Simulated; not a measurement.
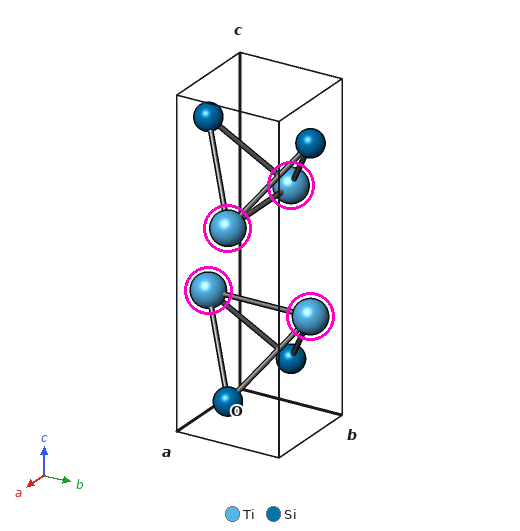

Crystal: TiSi, the end point of a relaxation (final pressure about 9.1 GPa) with the program, DFT, PAW plane waves, pbe; the starting structure was generated, so it need not be a known form of this composition. One unit cell; the ringed atoms, with their copies on corners, edges and faces, form one crystallographic orbit. The drawing is computed from the coordinates (standard cell, symmetry found to 0.002 Å).

a = 2.644 Å, b = 2.644 Å, c = 8.151 Å, α = 90.00°, β = 90.00°, γ = 90.00°; space group No. 129, P4/nmm, origin choice 1.

Q: Which Wyckoff position do the ringed atoms fill?

A: Ti on 2c, site symmetry 4mm: 16 operations a cell over 8 that keep the site give 2 atoms, with 1 free parameter.

Q: One of them lies at (0, 1/2, 0.643). List the coordinates of all.

A: (0, 1/2, 0.643); (1/2, 0, 0.357).

Cost: the run behind this (4 atoms in its input) needed 4.3 min of wall time on 2 threads (processor not recorded). The program was a development build.
